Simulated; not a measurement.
# InGa3N4: band-structure calculation (part 2 of 2)

Continued. System: InGa3N4 (Cm, 8 atoms in the cell). Method: DFT, PBE with spin-orbit coupling, plane waves, PAW; cutoff 420 eV, 8×8×6 k-mesh, Fermi–Dirac smearing of 0.02 eV. The structure was built on a prototype by a generator; it need not be a known phase. The geometry comes from this level: r2SCAN.

Geometry of the input (Å; fractional positions):
```
5.4214  -1.6298  0.0048
5.4214  1.6298  0.0048
-0.9808  0.0000  5.5917
Ga -0.0041  -0.0041  -0.0078
Ga 0.5028  0.5028  0.5070
Ga 0.2514  0.2514  0.7496
In 0.7490  0.7490  0.2490
N  0.5474  0.5474  0.1823
N  0.0668  0.0668  0.6896
N  0.8142  0.8142  0.9171
N  0.3225  0.3225  0.4633
```

Output, continued:
```
  k-point 2: bands = ["-5.7158", "-5.7144", "-5.3660", "-5.3349", "-5.2383", "-5.2377", "-5.1271", "-5.1006", "-4.0024", "-3.9898", "-3.9789", "-3.9613", "-3.9382", "-3.9359", "-3.9011", "-3.8773", "-3.8632", "-3.8315", "-3.7602", "-3.7580", "-3.6726", "-3.5816", "-3.5544", "-3.5427", "-3.5328", "-3.5185", "-3.4886", "-3.4627", "-3.4622", "-3.4373", "-3.4129", "-3.4107", "-3.3652", "-3.3639", "-3.3207", "-3.3008", "-3.2737", "-3.2225", "-3.1723", "-3.1124", "-3.0105", "-2.9895", "-2.8585", "-2.7820", "-1.9210", "-1.8012", "-1.5365", "-1.4120", "3.2570", "3.2644", "4.1898", "4.1998", "5.4205", "5.4394", "5.6955", "5.7478", "7.2260", "7.2585", "7.8506", "7.8712", "7.8737", "7.8809", "8.2248", "8.2302", "8.2729", "8.3246", "8.6671", "8.6717", "9.3272", "9.3603", "9.4661", "9.4674", "12.4103", "12.4256", "14.0437", "14.0700", "14.9059", "14.9218", "15.5411", "15.5686", "16.5416", "16.5652", "17.1978", "17.2025"]
  k-point 113: bands = ["-5.5176", "-5.5176", "-5.3571", "-5.3571", "-5.2269", "-5.2269", "-5.1276", "-5.1276", "-3.9947", "-3.9947", "-3.9520", "-3.9520", "-3.8996", "-3.8996", "-3.8872", "-3.8872", "-3.7476", "-3.7476", "-3.7057", "-3.7057", "-3.6075", "-3.6075", "-3.5758", "-3.5758", "-3.4973", "-3.4973", "-3.4496", "-3.4496", "-3.4331", "-3.4331", "-3.3943", "-3.3943", "-3.3273", "-3.3273", "-3.2849", "-3.2849", "-3.1900", "-3.1900", "-3.0660", "-3.0660", "-2.9445", "-2.9445", "-2.7578", "-2.7578", "-2.5653", "-2.5653", "-2.4072", "-2.4072", "4.8260", "4.8260", "5.1056", "5.1056", "5.3257", "5.3257", "5.5035", "5.5035", "7.4497", "7.4497", "7.6335", "7.6335", "7.6969", "7.6969", "7.9832", "7.9832", "8.0813", "8.0813", "8.3998", "8.3998", "9.0011", "9.0011", "9.5099", "9.5099", "13.4519", "13.4519", "14.1870", "14.1870", "14.3225", "14.3225", "14.6657", "14.6657", "16.4927", "16.4927", "16.6346", "16.6346"]
```

File v_z.tsv:
```
# z_ang	v_es[eV]	v_tot[eV]	b_x[eV]	b_y[eV]	b_z[eV]
# format = dft-planar-average/11
# xc	pbe
# density_cutoff_ev	1680
# datasets	Ga=:simpson_from_first_knot:soft	In=:simpson_from_first_knot:soft	N=:simpson_from_first_knot:soft
# lattice	5.421375304	-1.629767114	0.004763379
# lattice	5.421375304	1.629767114	0.004763379
# lattice	-0.980804375	0.000000000	5.591747707
# sites	8
# site	31	-0.036348188	0.000000000	-0.043651881
# site	31	4.953980055	0.000000000	2.840027543
# site	31	1.990730834	0.000000000	4.193928668
# site	49	7.876532511	0.000000000	1.399354733
# site	7	5.756625934	0.000000000	1.024326185
# site	7	0.048368063	0.000000000	3.856559039
# site	7	7.928193656	0.000000000	5.135741858
# site	7	3.042840207	0.000000000	2.593729719
0.000000	6.397393e0	-4.320471e0	0.000000e0	0.000000e0	0.000000e0
0.141928	7.198501e0	-3.385971e0	0.000000e0	0.000000e0	0.000000e0
0.283856	7.498499e0	-2.972606e0	0.000000e0	0.000000e0	0.000000e0
0.425784	7.000743e0	-3.450715e0	0.000000e0	0.000000e0	0.000000e0
0.567711	5.829223e0	-4.739496e0	0.000000e0	0.000000e0	0.000000e0
0.709639	4.389022e0	-6.466980e0	0.000000e0	0.000000e0	0.000000e0
0.851567	3.084749e0	-8.158449e0	0.000000e0	0.000000e0	0.000000e0
0.993495	2.165018e0	-9.431356e0	0.000000e0	0.000000e0	0.000000e0
1.135423	1.838931e0	-9.994475e0	0.000000e0	0.000000e0	0.000000e0
1.277351	2.212094e0	-9.699934e0	0.000000e0	0.000000e0	0.000000e0
1.419278	3.118333e0	-8.706880e0	0.000000e0	0.000000e0	0.000000e0
1.561206	4.251810e0	-7.337691e0	0.000000e0	0.000000e0	0.000000e0
1.703134	5.293182e0	-5.958200e0	0.000000e0	0.000000e0	0.000000e0
1.845062	5.998229e0	-4.902322e0	0.000000e0	0.000000e0	0.000000e0
1.986990	6.164161e0	-4.459388e0	0.000000e0	0.000000e0	0.000000e0
2.128918	5.807887e0	-4.656512e0	0.000000e0	0.000000e0	0.000000e0
2.270845	5.198849e0	-5.281832e0	0.000000e0	0.000000e0	0.000000e0
2.412773	4.577874e0	-6.078828e0	0.000000e0	0.000000e0	0.000000e0
2.554701	4.162216e0	-6.700531e0	0.000000e0	0.000000e0	0.000000e0
2.696629	4.207356e0	-6.813281e0	0.000000e0	0.000000e0	0.000000e0
2.838557	4.765992e0	-6.330735e0	0.000000e0	0.000000e0	0.000000e0
2.980485	5.672407e0	-5.406997e0	0.000000e0	0.000000e0	0.000000e0
3.122413	6.622472e0	-4.365726e0	0.000000e0	0.000000e0	0.000000e0
3.264340	7.083241e0	-3.780222e0	0.000000e0	0.000000e0	0.000000e0
3.406268	6.652512e0	-4.101350e0	0.000000e0	0.000000e0	0.000000e0
3.548196	5.704988e0	-5.001802e0	0.000000e0	0.000000e0	0.000000e0
3.690124	4.890394e0	-5.870515e0	0.000000e0	0.000000e0	0.000000e0
3.832052	4.450817e0	-6.420980e0	0.000000e0	0.000000e0	0.000000e0
3.973980	4.427260e0	-6.553240e0	0.000000e0	0.000000e0	0.000000e0
4.115907	4.879086e0	-6.170565e0	0.000000e0	0.000000e0	0.000000e0
4.257835	5.707368e0	-5.341453e0	0.000000e0	0.000000e0	0.000000e0
4.399763	6.617342e0	-4.369018e0	0.000000e0	0.000000e0	0.000000e0
4.541691	7.119995e0	-3.766098e0	0.000000e0	0.000000e0	0.000000e0
4.683619	6.779968e0	-4.003529e0	0.000000e0	0.000000e0	0.000000e0
4.825547	5.793663e0	-4.906293e0	0.000000e0	0.000000e0	0.000000e0
4.967474	4.815557e0	-5.861653e0	0.000000e0	0.000000e0	0.000000e0
5.109402	4.268652e0	-6.458984e0	0.000000e0	0.000000e0	0.000000e0
5.251330	4.217856e0	-6.570739e0	0.000000e0	0.000000e0	0.000000e0
5.393258	4.620385e0	-6.202644e0	0.000000e0	0.000000e0	0.000000e0
5.535186	5.428376e0	-5.376330e0	0.000000e0	0.000000e0	0.000000e0
```

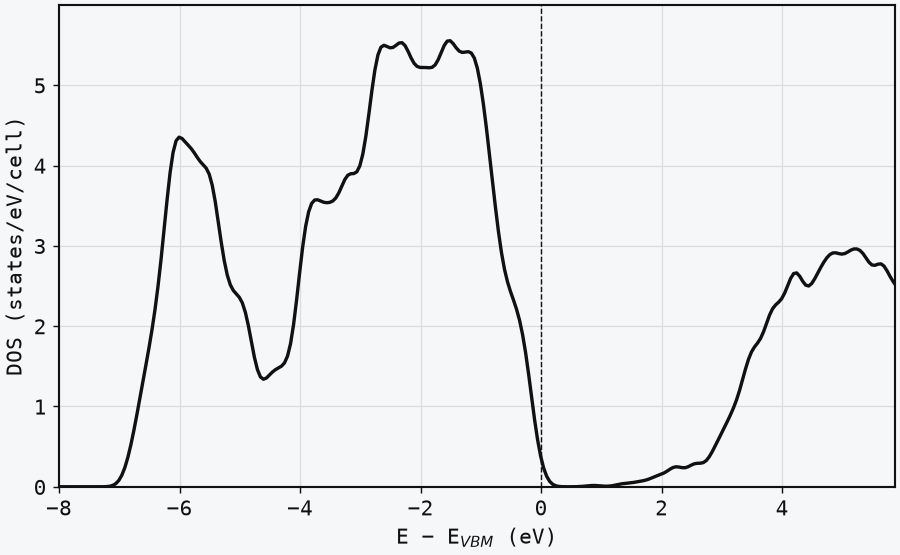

*Density of states (the curve is built from the levels of the k mesh with Gaussians 0.3 eV wide, which also blur the band edges), with energies from the valence-band top.*

There is a gap of 0.87 eV on the k-point mesh. Small ripples come from the finite k-point mesh.

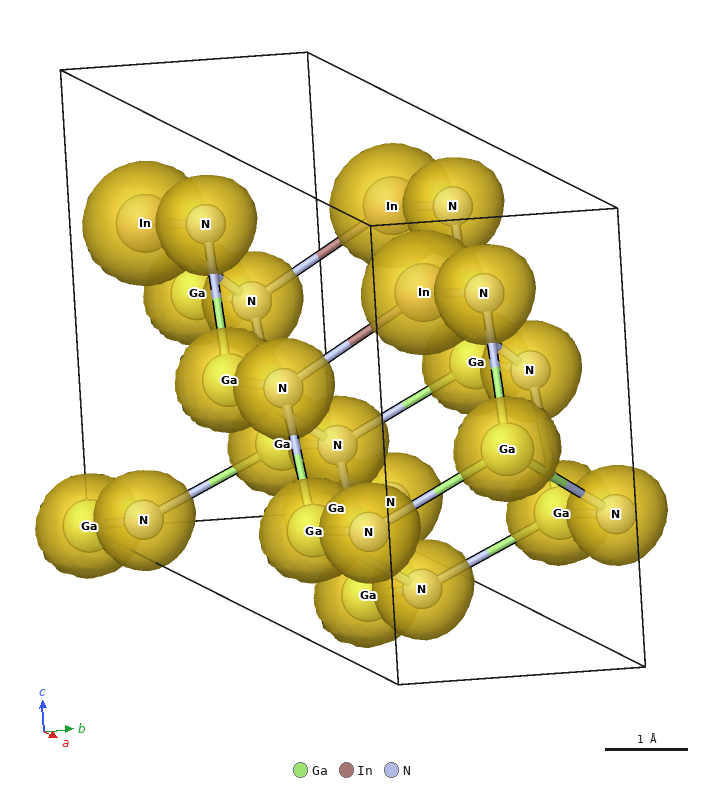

*Isosurface of the valence electron density at 1.5 e/Å³ (yellow), seen slightly off an axis. Sticks mark near contacts. The outline is the cell set on symmetry axes.*

At this value the density breaks into separate islands; it holds about 60 % of the electrons treated as valence (semicore included). It is pinched off along the Ga–N (1.92 Å), In–N (2.11 Å), Ga–N (1.97 Å) and In–N (2.15 Å) contacts. On the grid the lowest density along these lines, outside the cores, is 0.76 e/Å³ (Ga–N, 1.92 Å), 0.64 e/Å³ (In–N, 2.11 Å), 0.68 e/Å³ (Ga–N, 1.97 Å) and 0.59 e/Å³ (In–N, 2.15 Å). In a PAW calculation such maps are meaningful between the atoms, not at the nuclei.

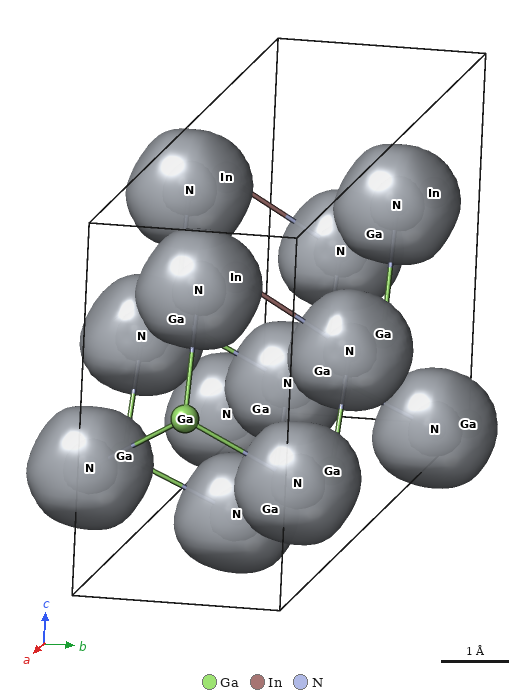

*Isosurface of the electron localisation function at 0.65 (grey), seen slightly off an axis. Core shells and regions of very low density are left out. Sticks mark near contacts. The outline is the cell set on symmetry axes.*

Values along some short contacts: Ga–N (1.92 Å): the ELF is about 0.50 at the midpoint. In–N (2.11 Å): the ELF is about 0.25 at the midpoint.

Key numbers:

- outcome: converged
- space group (tolerance 0.01 Å): Cm (8)
- electrons treated: 72
- free energy: −18487.1246 eV
- Fermi energy: 10.281 eV
- gap on the k-point mesh: 0.87 eV
- net moment of the cell: 0.00 μB
- integrated absolute moment: 0.00 μB
- pressure: 5.45 GPa
- largest force (length of the vector): 0.079 eV/Å
- wall time: 2.3 min (CPU time 9.3 min)
- peak memory: 2 GiB

Remarks:

The cell is under a pressure of 5.4 GPa at this level, so it is not at its volume of zero pressure.

Hardware: 4 threads of Arm Neoverse V2. The host was shared, and the program was a development build.
